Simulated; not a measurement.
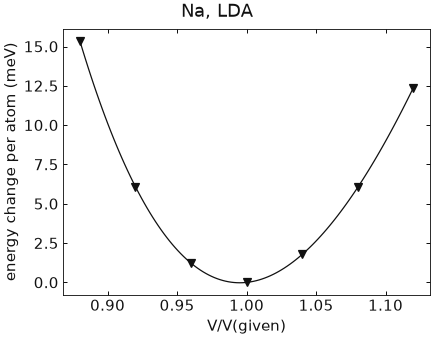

The plot gives the computed energy change per atom against V/V(given) for Na, space group Fm-3m (No. 225).

Starting cell:
```
CELL_PARAMETERS angstrom
0.00000 2.55840 2.55840
2.55840 0.00000 2.55840
2.55840 2.55840 0.00000
ATOMIC_POSITIONS crystal
Na 0.00000 0.00000 0.00000
```

How it was computed, with an electronic-structure code: plane-wave DFT, scalar-relativistic PAW made under PBE with cores redone for the functional, no dispersion; the given relaxed cell is scaled uniformly, energy at zero smearing counts from the unscaled cell, pressure at the given Fermi-Dirac smearing is positive in compression. Level: LDA, no spin polarisation.

```
       setting     value
   wave cutoff    420 eV
smearing width    0.1 eV
        k mesh  12×12×12
```

V(given) is 33.49 Å³/atom.

From this curve and the settings, what does the calculation give for the pressure at the same points?

The pressure falls from 1.43 GPa at V/V(given) 0.88 to −0.85 GPa at 1.12, and changes sign near 1.00.

```csv
V/V(given),pressure (GPa)
0.88,1.43
0.92,0.85
0.96,0.37
1.00,-0.03
1.04,-0.35
1.08,-0.62
1.12,-0.85
```

Timing: 7 timed runs behind this took 0.86 to 1.4 s of wall time each (median 1 s), on 2 threads (processor not recorded). The program was a development build.
